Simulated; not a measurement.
Consider HfTiO4.

Input

```
crystal:
  lattice:
    - [3.3153963, -3.4140403, 0.0]
    - [3.3153963, 3.4140403, 0.0]
    - [0.0, 0.0, 6.3261935]
  atoms:
    - { symbol: Hf, position: [0.509677, 0.490323, 0.996013] }
    - { symbol: Hf, position: [0.490323, 0.509677, 0.496013] }
    - { symbol: Ti, position: [0.988784, 0.011216, 0.284113] }
    - { symbol: Ti, position: [0.011216, 0.988784, 0.784113] }
    - { symbol: O, position: [0.703089, 0.705912, 0.244357] }
    - { symbol: O, position: [0.705912, 0.703089, 0.744357] }
    - { symbol: O, position: [0.294088, 0.296911, 0.244357] }
    - { symbol: O, position: [0.296911, 0.294088, 0.744357] }
    - { symbol: O, position: [0.196597, 0.803403, 0.986301] }
    - { symbol: O, position: [0.184214, 0.815786, 0.494829] }
    - { symbol: O, position: [0.815786, 0.184214, 0.994829] }
    - { symbol: O, position: [0.803403, 0.196597, 0.486301] }
basis:
  ecutwfc: 420
kpoints:
  mp_grid: { grid: [6, 6, 4] }
  band_path:
    path:
      - [[0.0, 0.0, 0.0], [0.5, -0.5, 0.0], [0.5142381, -0.4857619, 0.0]]
      - [[0.4857619, 0.4857619, 0.0], [0.0, 0.0, 0.0], [0.0, 0.0, -0.5], [0.4857619, 0.4857619, -0.5]]
      - [[0.5142381, -0.4857619, -0.5], [0.5, -0.5, -0.5], [0.5, -0.5, 0.0]]
      - [[0.0, 0.0, 0.0], [0.5, 0.0, 0.0], [0.5, 0.0, -0.5], [0.0, 0.0, -0.5], [0.5, -0.5, -0.5]]
    npoints: 10
hamiltonian:
  xc: pbe
scf:
  occupations: { method: gaussian, width: 0.02 }
  n_extra_bands: 30
output:
  forces: true
  stress: true
  eigenvalues: true
  populations: true
  dos: { projected: true, de: 0.02, nscf_kmesh: { grid: [9, 9, 6] } }
  bader: false
  write_density: true
  write_potential: true
  elf: true
  volumetric_format: npy
```

Run with:

```sh
dft run input.yaml --threads 4 --pin off --max-ram 8192MiB --backend cpu --events-out ev --progress --plain --runs-dir out
```

Below, planes, directions and counts refer to the conventional cell (a = 6.63 Å, b = 6.83 Å, c = 6.33 Å, α = 90.00°, β = 90.00°, γ = 90.00°).

Space group Cmc2₁; a structure generated by program, which may or may not match a known phase; computed without spin polarisation.

All numbers below come from an electronic-structure code, DFT PBE, scalar-relativistic, plane waves, PAW.

What will maps of the valence pseudo-density and electron localisation function show?

Answer. Hf–O (2.08 Å): the density is about 0.79 e/Å³ at the midpoint; the ELF peaks at about 0.80 in the valence shell of O, 0.6 Å from its nucleus, and drops to about 0.20 between the two atoms (no localised pair shows between them).
Hf–Hf (3.17 Å): the density is about 0.21 e/Å³ at the midpoint; the ELF is about 0.10 at the midpoint; no localised pair shows between them.
Ti–O (1.98 Å): ρ is about 0.66 e/Å³ halfway; the ELF peaks at about 0.85 in the valence shell of O, 0.6 Å from its nucleus, and is about 0.20 at the midpoint; no shared electron pair shows on this line.

Does the calculation make it a metal, or give it a gap?

Answer. It is gapped, with a Kohn–Sham gap of 2.7 eV at the computed k-points, an upper bound to the gap of this method.

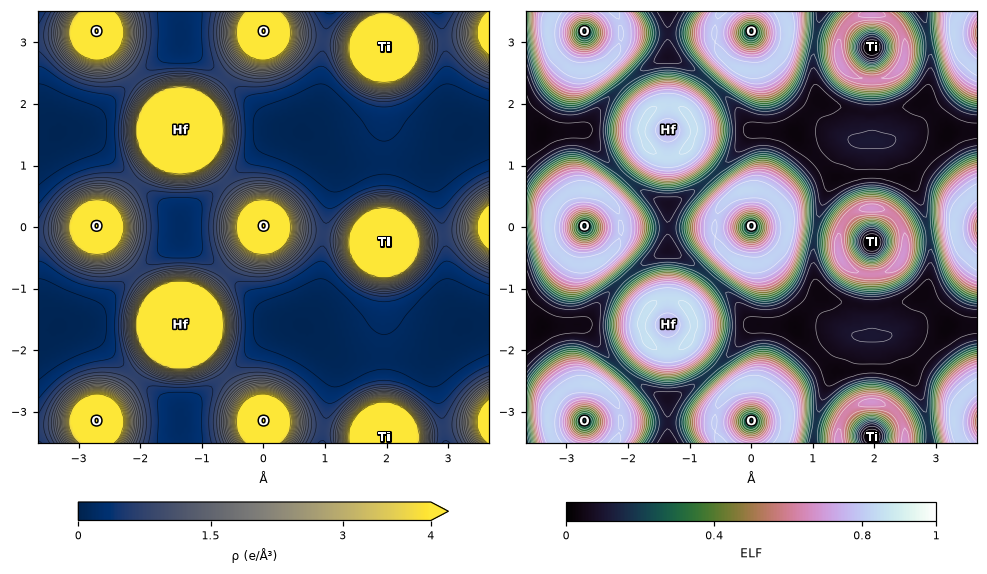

Computed valence pseudo-density and electron localisation function on the (010) plane of the conventional cell, in this order. 

In a PAW calculation such maps are meaningful between the atoms, not at the nuclei.

Time and hardware: the PBE single point behind this (12 atoms in its input) took 63 s of wall time on 4 threads of Intel Xeon Platinum 8259CL (Skylake/Cascade Lake), with a peak memory of 1.3 GiB. The host was shared, so the time is rough. The program was a development build.
